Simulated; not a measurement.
**Run report: Rb, geometry relaxation**

The run: geometry relaxation of Rb (Fm-3m, 1 atom in the cell). Method and program: DFT, PBE, all-electron LAPW, non-relativistic, no spin polarisation.

It belongs to a series of runs on one base structure; here: fcc relaxed, LAPW.

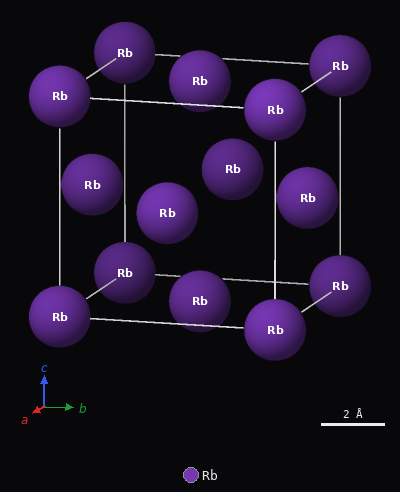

*The input geometry (spheres-only view of the cell 4 times as large as that of the calculation, set on its symmetry axes, seen slightly off an axis).*

### Input
```yaml
crystal:
  lattice:
    - [0.0, 3.5730106134, 3.5730106134]
    - [3.5730106134, 0.0, 3.5730106134]
    - [3.5730106134, 3.5730106134, 0.0]
  atoms:
    - { symbol: Rb, position: [0.0, 0.0, 0.0] }
kpoints:
  mp_grid: { grid: [10, 10, 10] }
scf:
  occupations: { method: fermi_dirac, width: 0.05 }
hamiltonian:
  xc: pbe
  pseudopotentials:
    kind: all_electron
    lapw: { basis_error: 0.0005 }
    relativity: none
output:
  forces: true
  stress: true
  eigenvalues: true
  populations: true
relax:
  f_tol: 0.005
  max_steps: 25
  cell: {}
```

Launch command:
```bash
dft run input.yaml --threads 1 --pin off --max-ram 3072MiB --backend cpu --events-out ev --progress --plain --runs-dir out
```

### The program's output
```
The last accepted step is kept in [file] (removed where the run ends without a failure and the disk answers)
Rb: projections on atomic orbitals take those of the free atom 1s2 2s2 2p6 3s2 3p6 3d10 4s2 4p6 5s1, of charge +0.00 (hamiltonian.pseudopotentials.projection_atoms)
LAPW: plane waves up to 3.824 Å⁻¹, error target 5.0e-4 eV per atom; Rb in spheres of 2.451 Å, 9 of its electrons in bands, Dirac shells [] (how accurate: hamiltonian.pseudopotentials.lapw.basis_error, Limitations)
Engine: dft, aarch64-unknown-linux-gnu
Pseudopotentials: kind: all_electron
Pseudopotential: Rb, LAPW, valence charge 9, lapw/all_electron/none/Rb, Schrödinger's equation, point nucleus
Functional definition: PBE
  parameter kappa = 0.804
  parameter beta = 0.06672455060314922
  exchange = pbe_x(kappa = kappa, mu = beta*pi^2/3)
  correlation = pbe_c(beta = beta)
Crystal: 1 atoms, lattice volume = 91.229 Å³
Basis set: ecut = 55.70693482203553 eV, 65 PW (Γ), exchange–correlation at level 2
Bands: 9, of which v1, the nominal top of the filled ones, is band 5 counted from 1 (4 counted from 0)
Symmetry: 48 space group operations
Space group: Fm-3m (ITA 225), of the structure as read, at distance tolerance 4.5e-5 Å
k-points: 47 of 1000
Non-local potential: Rb, projectors of the file, none
Initial density: superposition of atomic densities (chi_scale 0.1, normalization cell)
Initial wavefunctions: plane waves of lowest kinetic energy (no species holds an atomic orbital)
Functional: x = pbe(κ = 0.804, μ = 0.2195149727645171), c = pbe(β = 0.06672455060314922)
iter 1 solved again at ethr=2.88e-5 eV; its pass at ethr=1.00e-1 eV (dr2=2.59e-3 eV) is discarded
SCF iter   1: F=—  HF=-79994.790254 eV  |F-HF|=—  |Δ(HF+E_count)|=         —  Δρ=1.07e-3  dr2=2.59e-3  ethr=2.88e-5  ⟨swp⟩=4.5  Hψ=3513  notcnv=0
preconditioner: auto → Kerker (q_TF=auto, 1.855 Å⁻¹)  [metal: Δε(μ)=0.093 eV  Ē_g=3.400 eV  σ=0.050 eV  W_gap=0.39  n_scr=14 (ndim 8)  ℏωp=3.9 eV  f_vac=0.000  D(μ)=1.01/eV (n_scr^D=0)]
SCF iter   2: F=—  HF=-79994.790400 eV  |F-HF|=—  |Δ(HF+E_count)|=   1.46e-4  Δρ=7.67e-4  dr2=1.52e-3  ethr=2.87e-5  ⟨swp⟩=2.0  Hψ=1446  notcnv=0
SCF iter   3: F=—  HF=-79994.791169 eV  |F-HF|=—  |Δ(HF+E_count)|=   7.70e-4  Δρ=3.96e-4  dr2=4.96e-4  ethr=1.69e-5  ⟨swp⟩=2.0  Hψ=1446  notcnv=0
SCF iter   4: F=—  HF=-79994.791333 eV  |F-HF|=—  |Δ(HF+E_count)|=   1.64e-4  Δρ=2.07e-4  dr2=1.49e-4  ethr=5.51e-6  ⟨swp⟩=2.0  Hψ=1446  notcnv=0
iter 5 solved again at ethr=1.49e-7 eV; its pass at ethr=1.65e-6 eV (dr2=1.34e-5 eV) is discarded
SCF iter   5: F=—  HF=-79994.791400 eV  |F-HF|=—  |Δ(HF+E_count)|=   6.69e-5  Δρ=6.40e-5  dr2=1.35e-5  ethr=1.49e-7  ⟨swp⟩=2.0  Hψ=2284  notcnv=0
SCF iter   6: F=—  HF=-79994.791400 eV  |F-HF|=—  |Δ(HF+E_count)|=   5.38e-7  Δρ=2.35e-5  dr2=8.44e-7  ethr=1.49e-7  ⟨swp⟩=2.2  Hψ=1455  notcnv=0
SCF iter   7: F=-79994.791401 eV  HF=-79994.791401 eV  |F-HF|=4.94e-8  |Δ(HF+E_count)|=   1.11e-6  Δρ=4.32e-6  dr2=3.65e-8  ethr=9.38e-9  ⟨swp⟩=2.8  Hψ=1482  notcnv=0
SCF 1 converged in 7 iterations: F = -79994.791401 eV  dr2 = 3.65e-8
relax step   1: F+E_penalty+E_count = -79994.79140078 eV  Δ(F+E_penalty+E_count) = +0.000e0 eV  max|allowed force component| = 0.000e0 eV/Å  Δτ_max = 0.0000 Å  P = +0.088 GPa  Ω = 91.229 Å³  (7 SCF iters, accepted)
Crystal: 1 atoms, lattice volume = 91.493 Å³
Basis set: ecut = 55.59973726561378 eV, 65 PW (Γ), exchange–correlation at level 2
Initial density: handed on by an earlier stage of this run
Initial wavefunctions: those handed on with the density
iter 1 solved again at ethr=2.90e-10 eV; its pass at ethr=1.00e-1 eV (dr2=2.61e-8 eV) is discarded
SCF iter   1: F=—  HF=-79994.791538 eV  |F-HF|=—  |Δ(HF+E_count)|=         —  Δρ=3.47e-6  dr2=2.44e-8  ethr=2.90e-10  ⟨swp⟩=5.7  Hψ=3115  notcnv=0
preconditioner: auto → Kerker (q_TF=auto, 1.854 Å⁻¹)  [metal: Δε(μ)=0.094 eV  Ē_g=3.392 eV  σ=0.050 eV  W_gap=0.40  n_scr=14 (ndim 8)  ℏωp=3.9 eV  f_vac=0.000  D(μ)=1.00/eV (n_scr^D=0)]
SCF iter   2: F=-79994.791538 eV  HF=-79994.791538 eV  |F-HF|=2.29e-8  |Δ(HF+E_count)|=   2.61e-8  Δρ=2.58e-6  dr2=1.45e-8  ethr=2.71e-10  ⟨swp⟩=2.0  Hψ=1448  notcnv=0
SCF 2 converged in 2 iterations: F = -79994.791538 eV  dr2 = 1.45e-8
relax step   2: F+E_penalty+E_count = -79994.79153835 eV  Δ(F+E_penalty+E_count) = -1.376e-4 eV  max|allowed force component| = 0.000e0 eV/Å  Δτ_max = 0.0000 Å  P = +0.079 GPa  Ω = 91.493 Å³  (2 SCF iters, accepted)
Crystal: 1 atoms, lattice volume = 93.979 Å³
Basis set: ecut = 54.614881307849465 eV, 65 PW (Γ), exchange–correlation at level 2
iter 1 solved again at ethr=7.42e-10 eV; its pass at ethr=1.00e-1 eV (dr2=6.68e-8 eV) is discarded
SCF iter   1: F=—  HF=-79994.792164 eV  |F-HF|=—  |Δ(HF+E_count)|=         —  Δρ=1.04e-5  dr2=1.90e-7  ethr=7.42e-10  ⟨swp⟩=7.7  Hψ=3684  notcnv=0
preconditioner: auto → Kerker (q_TF=auto, 1.845 Å⁻¹)  [metal: Δε(μ)=0.097 eV  Ē_g=3.355 eV  σ=0.050 eV  W_gap=0.41  n_scr=14 (ndim 8)  ℏωp=3.8 eV  f_vac=0.000  D(μ)=1.01/eV (n_scr^D=0)]
SCF iter   2: F=—  HF=-79994.792164 eV  |F-HF|=—  |Δ(HF+E_count)|=   6.34e-7  Δρ=7.45e-6  dr2=1.14e-7  ethr=7.42e-10  ⟨swp⟩=2.1  Hψ=1450  notcnv=0
SCF iter   3: F=-79994.792165 eV  HF=-79994.792165 eV  |F-HF|=1.41e-8  |Δ(HF+E_count)|=   3.40e-7  Δρ=3.04e-6  dr2=2.67e-8  ethr=7.42e-10  ⟨swp⟩=2.8  Hψ=1482  notcnv=0
SCF 3 converged in 3 iterations: F = -79994.792165 eV  dr2 = 2.67e-8
relax step   3: F+E_penalty+E_count = -79994.79216465 eV  Δ(F+E_penalty+E_count) = -6.263e-4 eV  max|allowed force component| = 0.000e0 eV/Å  Δτ_max = 0.0000 Å  P = +0.003 GPa  Ω = 93.979 Å³  (3 SCF iters, accepted)
iter 1 solved again at ethr=1.29e-10 eV; its pass at ethr=1.00e-1 eV (dr2=1.16e-8 eV) is discarded
SCF iter   1: F=—  HF=-79994.792165 eV  |F-HF|=—  |Δ(HF+E_count)|=         —  Δρ=2.51e-6  dr2=1.16e-8  ethr=1.29e-10  ⟨swp⟩=4.3  Hψ=2584  notcnv=0
SCF iter   2: F=-79994.792165 eV  HF=-79994.792165 eV  |F-HF|=1.00e-8  |Δ(HF+E_count)|=   4.08e-8  Δρ=1.81e-6  dr2=6.81e-9  ethr=1.29e-10  ⟨swp⟩=2.0  Hψ=1446  notcnv=0
SCF 4 converged in 2 iterations: F = -79994.792165 eV  dr2 = 6.81e-9
relax step   4: F+E_penalty+E_count = -79994.79216504 eV  Δ(F+E_penalty+E_count) = -3.917e-7 eV  max|allowed force component| = 0.000e0 eV/Å  Δτ_max = 0.0000 Å  P = +0.003 GPa  Ω = 93.979 Å³  stress off target by 3.13e-3 GPa  SCF on the basis re-selected at this cell (its energy is not comparable with the rows above)  (2 SCF iters)
```

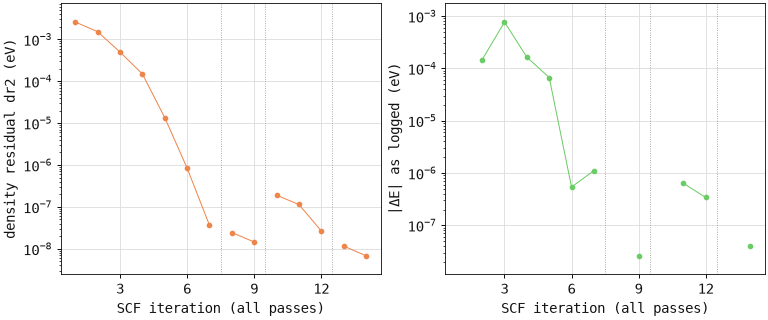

*Convergence of the self-consistent field: density residual dr2 and size of the energy change against the SCF iteration. The dotted lines part the SCF passes of the relaxation: geometry steps, rejected trials and re-solves on a re-selected basis.*

The passes take 7, 2, 3 and 2 iterations.

```
basis re-selected at this cell: Δ(F+E_penalty+E_count) = -3.917e-7 eV, ΔP = +0.000 GPa vs the last step (what re-selecting the basis moved, after the strain that the cell walked since its last selection, with what the two solves' SCF thresholds leave and, on support functions, any second-order correction that the steps lacked; it is no measure of the basis error at this ecutwfc). This SCF's stress stands 3.13e-3 GPa from its target on what of the cell is left free (relax.cell.stress_tol is 5.00e-2 GPa) and its largest allowed force component is 0.00e0 eV/Å (relax.f_tol is 5.00e-3 eV/Å): within both
SCF converged after 2 iterations
Free energy (F): -79994.792165 eV
Harris-Foulkes:  -79994.792165 eV  (|F-HF|=1.00e-8)
Internal energy: -79994.784050 eV  (E = F + TS)
E sigma→0 (E₀):  -79994.788108 eV
Entropy (-TS):   -0.008115 eV (-8.115 meV/atom)
Fermi energy:    2.438379 eV
--- Per-component energies (eV) ---
  E_band       = -112.490590
  E_kinetic    = 79950.753535
  E_xc         = -2700.228192
  E_electrostatic = -157245.309393  (all electrons and nuclei)
  E_smearing   = -0.008115  (= −TS)
  E_closure    = 0.000000  (closes the sum)
  E_atoms      = -79993.864802  (free atoms, spherical and without spin; not in F)
  Σ components = -79994.792165   (vs F -79994.792165, Δ=0.00e0)
  Basis errors (estimates in eV, not in F): energy 1.1e-4 per atom: plane waves 1.1e-4 (5.8e-5 summed), levels above the bands 1.1e-40, relativity 0.0e0, radial functions 1.9e-6, core shells 3.3e-7; eigenvalues (radial functions only) 8.4e-7; not estimated: angular momenta, meshes, grids; target (lapw.basis_error) 5.0e-4; muffin-tin radii Rb 2.475 Å
--- Forces (eV/Å), atoms counted from 1 ---
  atom   1  Rb    -0.00000000     0.00000000    -0.00000000
  max |Σ_I F_I| component: 1.08e-32 eV/Å
--- Stress (GPa, compression-positive) ---
        0.003134      -0.000000       0.000000
       -0.000000       0.003134      -0.000000
        0.000000      -0.000000       0.003134
  P = ⅓ Tr σ = 0.0031 GPa (0.031 kbar)
--- Band table (eV; the first three rows and the last of 47) ---
  k-point 0: bands = ["-25.3600", "-10.5542", "-10.5542", "-10.5542", "0.5657", "5.8813", "5.8813", "5.8813", "7.1375"]
  k-point 1: bands = ["-25.3596", "-10.5625", "-10.5553", "-10.5553", "0.6728", "5.5941", "5.9270", "5.9270", "7.0220"]
  k-point 2: bands = ["-25.3586", "-10.5840", "-10.5583", "-10.5583", "0.9848", "4.9962", "5.9771", "5.9771", "6.9182"]
  k-point 46: bands = ["-25.3546", "-10.6175", "-10.6024", "-10.5861", "3.4933", "3.8760", "3.9901", "5.0813", "7.4652"]
--- Relaxed structure (3 steps of the walk, 3 accepted, 1 SCFs on fresh bases) ---
  F+E_penalty+E_count = -79994.79216504 eV   max|allowed force component| = 0.000e0 eV/Å   (the final SCF, on the basis selected at the relaxed cell)
  cell:  # Å, volume = 93.9789 Å³
    - [2.1804609617332495e-34, 3.6085559270125005, 3.6085559270125005]
    - [3.6085559270125005, 8.906949159065532e-35, 3.6085559270125005]
    - [3.6085559270125005, 3.6085559270125005, 7.802288425371374e-35]
  atoms:
    - { symbol: Rb, position: [0.0, 0.0, 0.0] }
--- Löwdin populations: 1 site ---
  site symbol       q [e]
     0     Rb     36.9636
  spilling = 0.000983 (of n_electrons = 37.000000)
```

### File populations.tsv
```
# site	symbol	l	j	q
# orbitals = lowdin
# n_electrons = 37.000000
# spilling = 0.000983
# projection_atom_Rb: 1s2 2s2 2p6 3s2 3p6 3d10 4s2 4p6 5s1
0	Rb	0_1S	-	2.000000
0	Rb	0_2S	-	1.999989
0	Rb	0_3S	-	1.999779
0	Rb	0_4S	-	1.994292
0	Rb	0_5S	-	0.972008
0	Rb	1_2P	-	6.000000
0	Rb	1_3P	-	5.999995
0	Rb	1_4P	-	5.997551
0	Rb	2_3D	-	9.999999
```

### Trajectory as extended XYZ (Å, eV, eV/Å), 4 frames, from step=1 to step=4
```
1
Lattice="0.0000 3.5730 3.5730 3.5730 0.0000 3.5730 3.5730 3.5730 0.0000" Properties=species:S:1:pos:R:3:forces:R:3 step=1 energy=-79994.79140 pressure_GPa=0.09
Rb    0.0000    0.0000    0.0000    0.0000   0.0000   0.0000
1
Lattice="0.0000 3.5765 3.5765 3.5765 0.0000 3.5765 3.5765 3.5765 0.0000" Properties=species:S:1:pos:R:3:forces:R:3 step=2 energy=-79994.79154 pressure_GPa=0.08
Rb    0.0000    0.0000    0.0000    0.0000   0.0000   0.0000
1
Lattice="0.0000 3.6086 3.6086 3.6086 0.0000 3.6086 3.6086 3.6086 0.0000" Properties=species:S:1:pos:R:3:forces:R:3 step=3 energy=-79994.79217 pressure_GPa=0.00
Rb    0.0000    0.0000    0.0000    0.0000   0.0000   0.0000
1
Lattice="0.0000 3.6086 3.6086 3.6086 0.0000 3.6086 3.6086 3.6086 0.0000" Properties=species:S:1:pos:R:3:forces:R:3 step=4 energy=-79994.79217 pressure_GPa=0.00
Rb    0.0000    0.0000    0.0000    0.0000   0.0000   0.0000
```

### Key numbers

| quantity | value |
| --- | --- |
| outcome | converged |
| space group (tolerance 0.01 Å) | Fm-3m (225) |
| electrons in bands | 9 |
| free energy | −79994.7922 eV |
| Fermi energy | 2.438 eV |
| pressure | 0.00 GPa |
| final volume | 93.98 Å³ |
| largest force (length of the vector) at the end | under 0.001 eV/Å |
| final cell | a = 5.103 Å, b = 5.103 Å, c = 5.103 Å, α = 60.00°, β = 60.00°, γ = 60.00° |
| hardware | 1 thread of Arm Neoverse V2, 24 GiB of memory available, shared host |
| wall time | 4.6 s |
| peak memory | 0.21 GiB |
